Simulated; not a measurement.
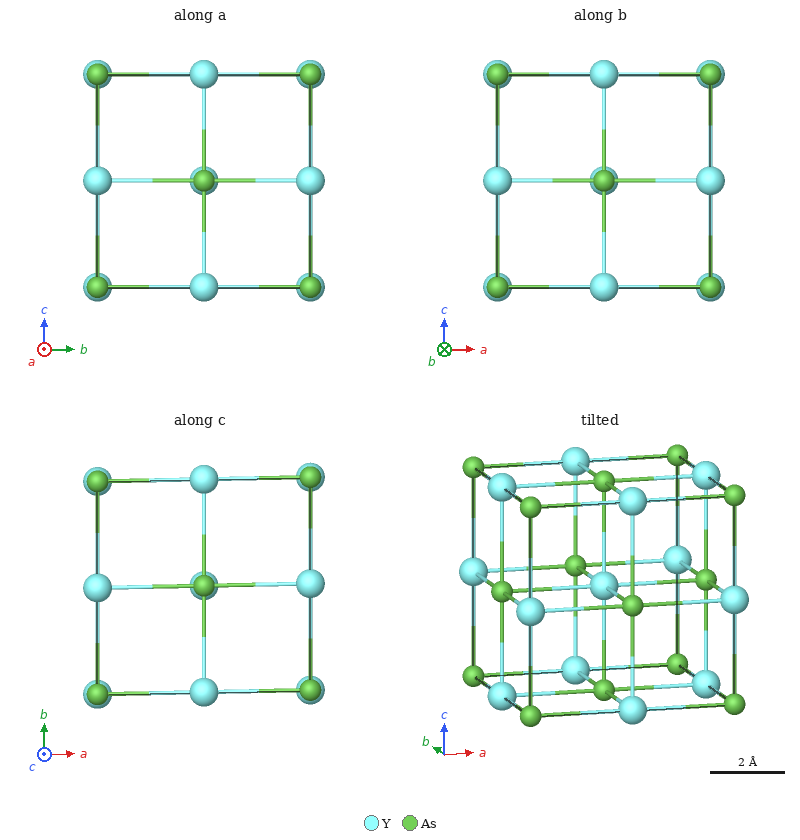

Figure: ball-and-stick view along the a axis, along the b axis, along the c axis and slightly off an axis. The drawn cell (a repeat of the simulation cell) is drawn as a box.

Lattice parameters: a = 5.8263 Å, b = 5.8263 Å, c = 5.8260 Å, α = 90.000°, β = 90.000°, γ = 88.854°.

Question: Reconstruct the structure as a CIF in P1 with every atom of the cell.

Answer:
```cif
data_structure
_symmetry_space_group_name_H-M 'P 1'
_symmetry_Int_Tables_number 1
_cell_length_a 5.8263
_cell_length_b 5.8263
_cell_length_c 5.8260
_cell_angle_alpha 90.000
_cell_angle_beta 90.000
_cell_angle_gamma 88.854
_cell_volume 197.73
loop_
_atom_site_label
_atom_site_type_symbol
_atom_site_fract_x
_atom_site_fract_y
_atom_site_fract_z
_atom_site_occupancy
Y1 Y 0.5000 0.0000 0.0000 1
Y2 Y 0.0000 0.5000 0.0000 1
Y3 Y 0.0000 0.0000 0.5000 1
Y4 Y 0.5000 0.5000 0.5000 1
As1 As 0.0000 0.0000 0.0000 1
As2 As 0.5000 0.5000 0.0000 1
As3 As 0.5000 0.0000 0.5000 1
As4 As 0.0000 0.5000 0.5000 1
```

The structure comes from a structure type known for this compound. The cell was then strained or its atoms displaced on purpose. The program was used for an electronic-structure calculation on it.

Timing: the PBE single point behind this (2 atoms in its input) took 3 s of wall time on 2 threads of Arm Neoverse V2, with a peak memory of 0.41 GiB. Launch command: `dft run input.yaml --threads 2 --pin off --max-ram 2662MiB --backend cpu --events-out ev --progress --plain --runs-dir out`. The host was shared, so the time is rough. The program was a development build.
